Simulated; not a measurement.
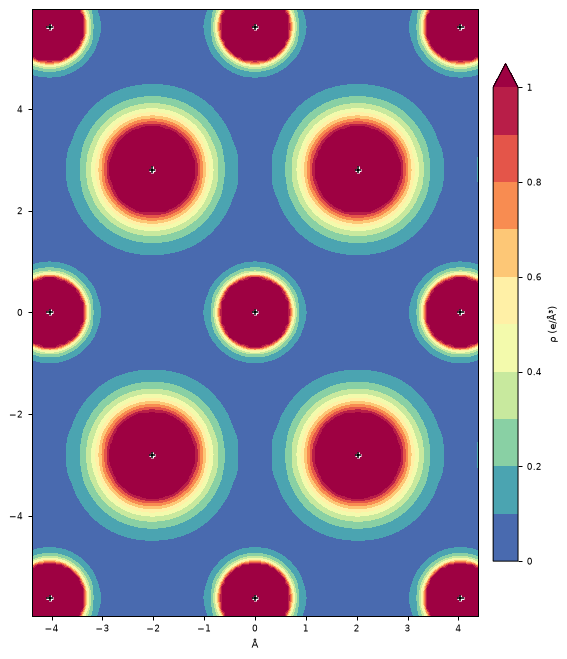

The valence electron density on a plane through atoms (crosses mark nuclei in the plane).

Computed with DFT, PBE, plane waves, PAW.

Candidates:
A. NaI, a = 3.97 Å, b = 3.97 Å, c = 4.04 Å, α = 90.00°, β = 90.00°, γ = 90.00°. Space group P4/mmm; started from the CsCl prototype, which need not be the ambient phase; changed on purpose from its base cell (biaxial xy strain -1.7%).
B. SnGe, a = 5.78 Å, b = 5.78 Å, c = 5.78 Å, α = 90.00°, β = 90.00°, γ = 90.00°. Space group F-43m; started from the zincblende prototype, which need not be the ambient phase; changed on purpose from its base cell (hydrostatic strain -5.7%); computed pressure about 17 GPa in this cell.
C. GaN, a = 3.18 Å, b = 3.18 Å, c = 8.21 Å, α = 90.00°, β = 90.00°, γ = 120.00°. Space group R3m; started from the zincblende prototype, which need not be the ambient phase; changed on purpose from its base cell (shear 111 strain +5.4%); computed pressure about −3 GPa in this cell.

**Which candidate gave the map?**

Candidate A: NaI on the (11̄0) plane of the conventional cell, which holds Na and I. Na–I (3.46 Å): the density is about 0.09 e/Å³ at the midpoint, with its minimum of 0.04 e/Å³ about 1.3 Å from Na.

Run times: 3 timed runs behind this (PBE single point; inputs of 2 atoms) took 0.61 to 1.8 s of wall time each, on 4 threads (processor not recorded). Launch command: `dft run input.yaml --threads 4 --pin off --max-ram 3686MiB --backend cpu --events-out ev --progress --plain --runs-dir out`. The program was a development build.
